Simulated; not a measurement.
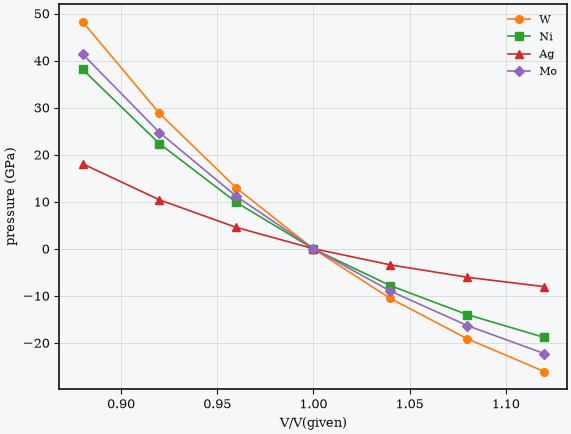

Pressure against V/V(given), with one curve for each element, for Ag, Mo, Ni and W (all in space group P6/mmm (No. 191)).

Settings that differ: W: k mesh 9×9×14; Ni: k mesh 10×10×15; Ag: k mesh 9×9×13; Mo: k mesh 9×9×14; V(given) differs: W 16.29 Å³/atom, Ni 10.60 Å³/atom, Ag 17.66 Å³/atom, Mo 15.94 Å³/atom.

The fitted equilibrium volumes, smallest first, are Ni 10.58, Mo 15.93, W 16.28, Ag 17.66 Å³/atom. The fitted bulk moduli, smallest first, are Ag 98, Ni 221, Mo 250, W 292 GPa. For W, the pressure falls from 48.28 GPa at V/V(given) 0.88 to −26.08 GPa at 1.12, and changes sign near 1.00. For Ni, the pressure falls from 38.14 GPa at V/V(given) 0.88 to −18.82 GPa at 1.12, and changes sign near 1.00. For Ag, the pressure falls from 18.08 GPa at V/V(given) 0.88 to −8.04 GPa at 1.12, and changes sign near 1.00.

Method: plane-wave DFT, scalar-relativistic PAW made under PBE with cores redone for the functional, no dispersion; the given relaxed cell is scaled uniformly, energy at zero smearing counts from the unscaled cell, pressure at the given Fermi-Dirac smearing is positive in compression. Level: r2SCAN, no spin polarisation.

```tsv
setting	value
wave cutoff	500 eV
smearing width	0.1 eV
```

Keep in mind: held non-magnetic: a magnetic state may lie lower (Ni).

Timing: 28 timed runs behind this (r2SCAN equation of state; inputs of 3 atoms) took 15 to 37 s of wall time each (median 22 s), on one thread of Intel Xeon Platinum 8259CL (Skylake/Cascade Lake). Launch command: `dft run input.yaml --threads 1 --pin off --max-ram 3584MiB --backend cpu --events-out ev --progress --plain --runs-dir out`. The hosts were shared with other jobs. The program was a development build.
